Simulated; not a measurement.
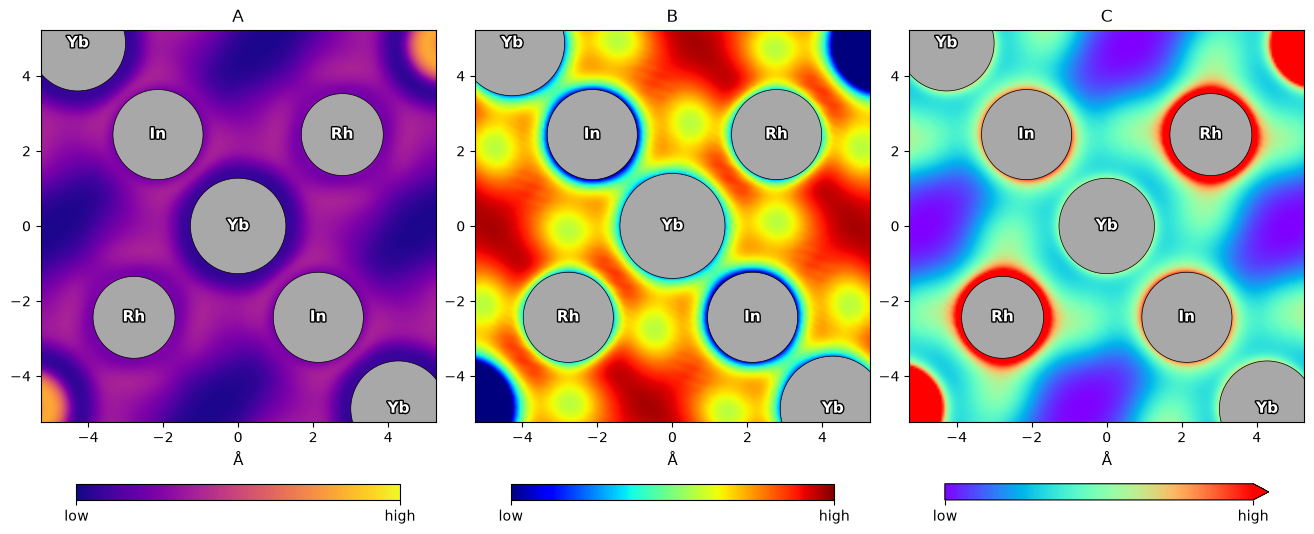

YbIn$_{5}$Rh: 3 fields on the (11̄0) plane of the calculation cell, with unlabelled colour scales. Grey discs cover the atomic cores.

Space group P4/mmm; a generated structure, not necessarily the stable one; built by placing these elements on a known structure type; computed without spin polarisation; no Hubbard U on the f states and no spin–orbit coupling.

The calculation used an electronic-structure code, DFT PBEsol, scalar-relativistic, plane waves, PAW.

### Match the panels to the quantities (electron localisation function, electrostatic potential energy of an electron and valence pseudo-density).

Panel A: electron localisation function. Panel B: electrostatic potential energy of an electron (low next to the atoms, rising into the space between them). Panel C: valence pseudo-density. From the grid: Yb–In (3.24 Å): the density is about 0.14 e/Å³ at the midpoint; the ELF is about 0.20 at the midpoint and 0.10 at its lowest between the atoms: no shared electron pair shows on this line.

The PBEsol single point behind this (28 atoms in its input) needed 16 s (wall time) on 8 threads of Arm Neoverse V2, with a peak memory of 4.3 GiB. The command was `dft run input.yaml --threads 8 --pin off --max-ram 14336MiB --backend cpu --events-out ev --progress --plain --runs-dir out`. The host was shared, and the program was a development build.
